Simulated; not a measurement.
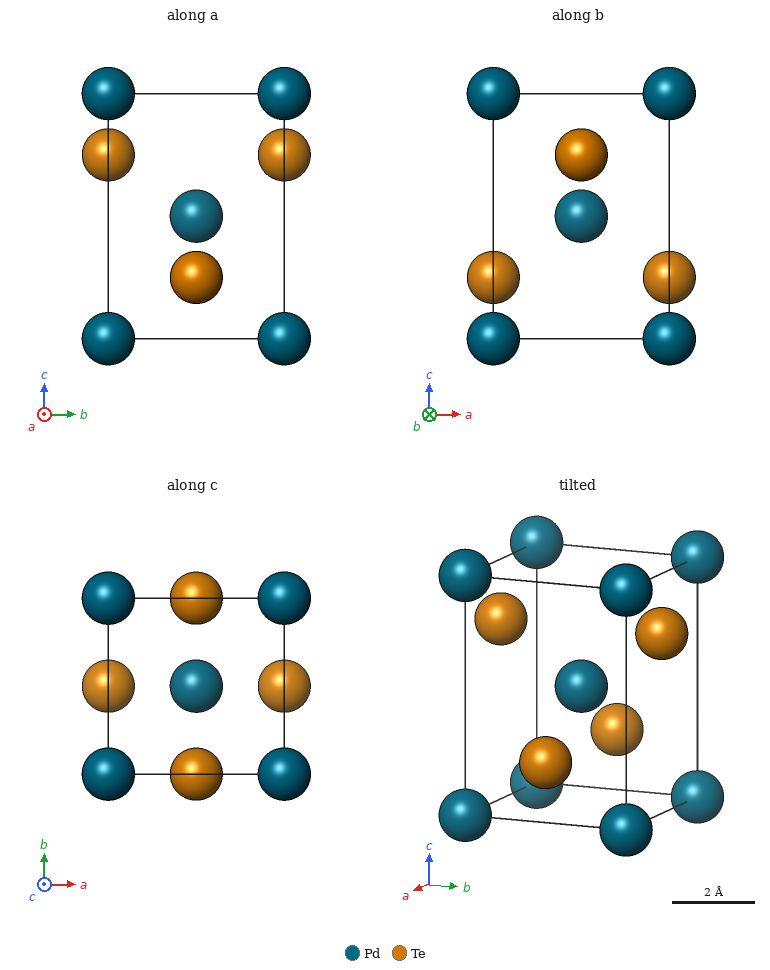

The crystal in a spheres-only representation, seen along the a axis, along the b axis, along the c axis and slightly off an axis. The conventional unit cell is outlined; an atom on or near a face, edge or corner is repeated at each equivalent position.

Lattice parameters: a = 4.300 Å, b = 4.300 Å, c = 5.990 Å, α = 90.00°, β = 90.00°, γ = 90.00°.

Express the structure as a table of Wyckoff sites.

Answer. Space group I-4m2 (No. 119).
| atom | site | x | y | z |
| --- | --- | --- | --- | --- |
| Pd | 2a | 0.0000 | 0.0000 | 0.0000 |
| Te | 2c | 0.5000 | 0.0000 | 0.7500 |

The model was built from a structure type filled with these elements by a generator (whether the compound takes this form wasn't checked). The cell was then strained or its atoms displaced on purpose. It was run through an electronic-structure code as a DFT input.

The run behind this (2 atoms in its input) took 14 s of wall time on one thread of Intel Xeon Platinum 8488C (Sapphire Rapids). The host was shared, and the program was a development build.
